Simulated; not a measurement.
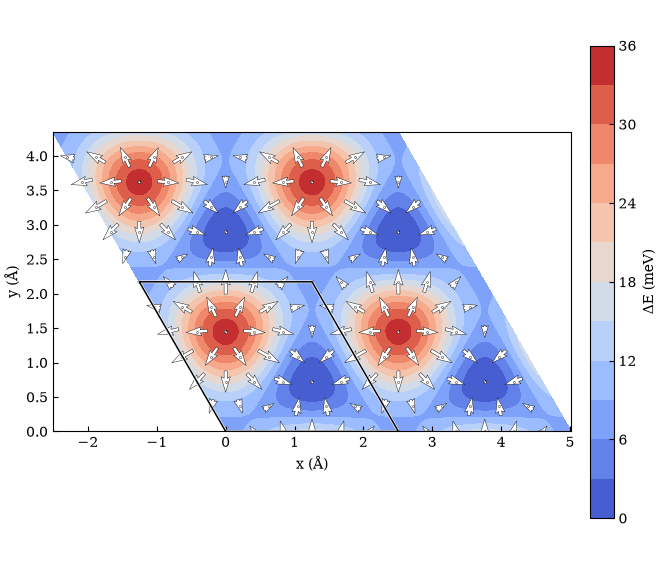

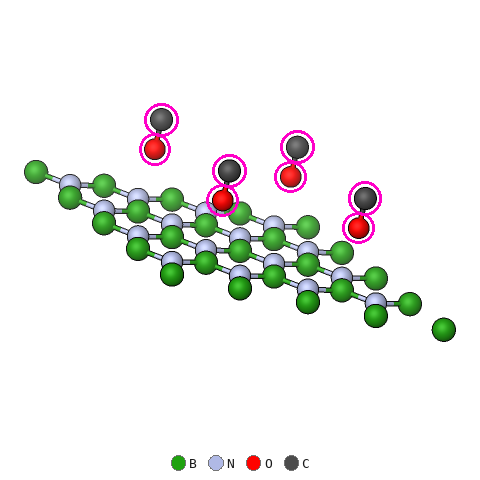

Energy landscape of CO on a two-dimensional sheet of BN of the honeycomb type (8 atoms of substrate and one adsorbate in a 2 × 2 cell). CO (O end down) is moved over the surface cell at a fixed height above a rigid substrate; the origin of the map has the adsorbate above B1; the height is held at 2.90 Å. Places are given modulo a cell vector. The map is drawn in real space over the plane of the surface. The grid has 6 × 6 points; 10 points were computed and 26 follow by symmetry. Places are given in fractions of the 1 × 1 surface cell. Energies are in meV, from the lowest grid point. At a fixed height the lowest place need not be the adsorption site. Theory: DFT PBE+D3(BJ), scalar-relativistic, plane waves, PAW. Settings: cutoff 420 eV, k-mesh 6×6×1, gaussian smearing 0.05 eV, no spin polarisation.

In the figure: filled contours, dots at the grid points, arrows along the force (downhill), their lengths compressed, the outline of one cell of the 2 × 2 shown. Between grid points the surface is interpolated. The second picture is the structure at the lowest point; rings mark the moved atoms.

Q: Describe this landscape.

A: The lowest grid point is at a sixfold hollow (B–B–B–N–N–N), (4/6, 2/6) of the cell vectors. The highest grid point, the top site over a surface N atom, (2/6, 4/6) of the cell vectors, lies 34.4 meV above the lowest.

The values on the grid:

```tsv
second ↓, first →	0/6	1/6	2/6	3/6	4/6	5/6
5/6	10.2	18.9	27.6	27.6	18.9	10.2
4/6	14.2	27.6	34.4	27.6	14.2	7.5
3/6	16.1	27.6	27.6	16.1	4.7	4.7
2/6	14.2	18.9	14.2	4.7	0.0	4.7
1/6	10.2	10.2	7.5	4.7	4.7	7.5
0/6	8.2	10.2	14.2	16.1	14.2	10.2
```

Each point was launched as `dft run input.yaml --threads 1 --pin off --max-ram 3072MiB --backend cpu --events-out ev --progress --plain --runs-dir out`. Time for the 10 points that were run: 4.1 min on 1 thread of Arm Neoverse V1 (shared host).

PAW datasets: the set soft_1.
